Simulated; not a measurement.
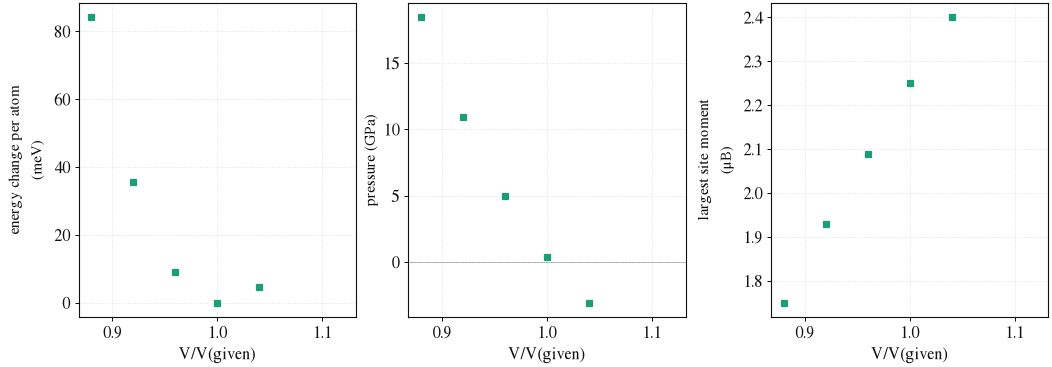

The figure shows the energy change per atom, pressure and largest site moment against V/V(given) for Mn, space group Pm-3m (No. 221).

Structure:
```xyz
2
Lattice="0.0000 2.3731 2.3731 2.3731 0.0000 2.3731 2.3731 2.3731 0.0000" Properties=species:S:1:pos:R:3 pbc="T T T"
Mn    0.0000    0.0000    0.0000
Mn    2.3731    2.3731    2.3731
```

How it was computed, with an electronic-structure code: plane-wave DFT, scalar-relativistic PAW made under PBE with cores redone for the functional, no dispersion; the given relaxed cell is scaled uniformly, energy at zero smearing counts from the unscaled cell, pressure at the given Fermi-Dirac smearing is positive in compression. Level: PBE, spin-polarised. The state reached is antiferromagnetic.

```
       setting     value
   wave cutoff    420 eV
smearing width   0.05 eV
        k mesh  13×13×13
```

V(given) is 13.36 Å³/atom.

The points at V/V(given) 1.08 and 1.12 are left out of the plot. What values does the calculation give there?

```csv
V/V(given),energy change per atom (meV),pressure (GPa),largest site moment (μB)
1.08,19.34,-5.57,2.54
1.12,41.47,-7.34,2.69
```

Caveats: search for a lower magnetic state is off.

Time and hardware: 7 timed runs behind this (PBE equation of state; inputs of 2 atoms) took 6.3 to 7.8 s of wall time each (median 7.4 s), on one thread of Intel Xeon Platinum 8259CL (Skylake/Cascade Lake). The hosts were shared with other jobs. The program was a development build.
